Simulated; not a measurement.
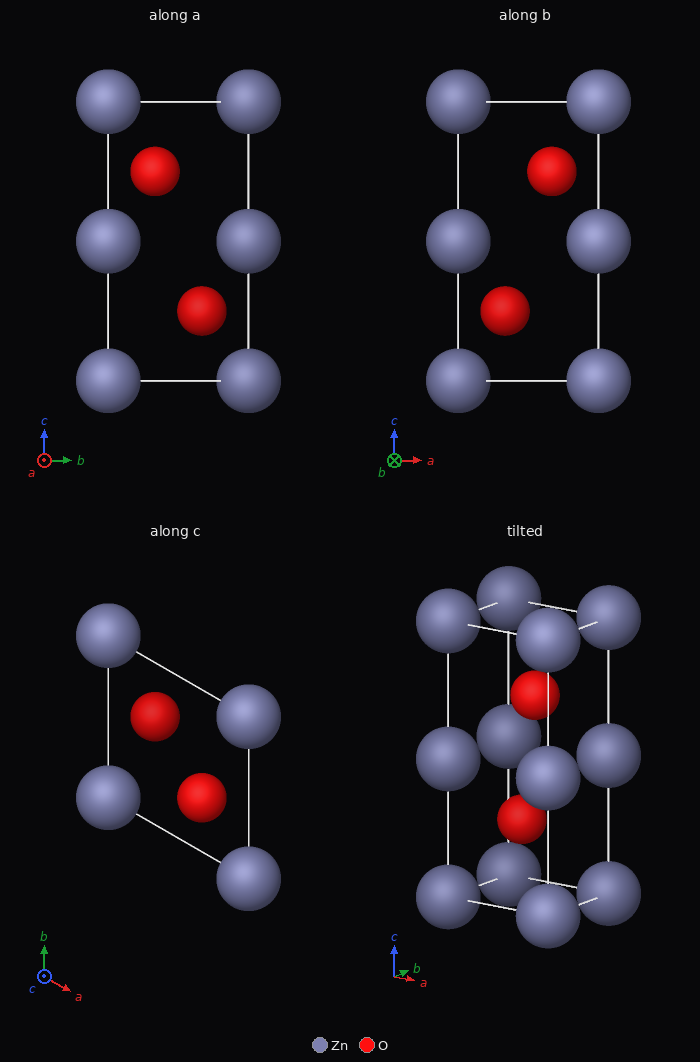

The image is a spheres-only drawing of a crystal, viewed along the a axis, along the b axis, along the c axis and slightly off an axis. The frame is the conventional unit cell; atoms at its boundary are shown with their periodic copies.

Lattice parameters: a = 3.0447 Å, b = 3.0447 Å, c = 5.2425 Å, α = 90.000°, β = 90.000°, γ = 120.000°.

Transcribe the picture into a CIF with its space group and independent sites.

Answer.
```cif
data_structure
_symmetry_space_group_name_H-M 'P 63/m m c'
_symmetry_Int_Tables_number 194
_cell_length_a 3.0447
_cell_length_b 3.0447
_cell_length_c 5.2425
_cell_angle_alpha 90.000
_cell_angle_beta 90.000
_cell_angle_gamma 120.000
_cell_volume 42.09
loop_
_atom_site_label
_atom_site_type_symbol
_atom_site_symmetry_multiplicity
_atom_site_Wyckoff_symbol
_atom_site_fract_x
_atom_site_fract_y
_atom_site_fract_z
_atom_site_occupancy
Zn1 Zn 2 a 0.0000 0.0000 0.0000 1
O1 O 2 c 0.3333 0.6667 0.2500 1
```

The model was built from a structure type filled with these elements by a generator (whether the compound takes this form wasn't checked). The cell was then strained or its atoms displaced on purpose. A calculation with the program used it as input.

At this level of theory the cell isn't at rest (stretched, at -11 GPa), so its distances can differ from those at equilibrium, the more so the softer the solid.

Timing: the r2SCAN single point behind this (4 atoms in its input) took 3 s on 4 threads (processor not recorded). The program was a development build.
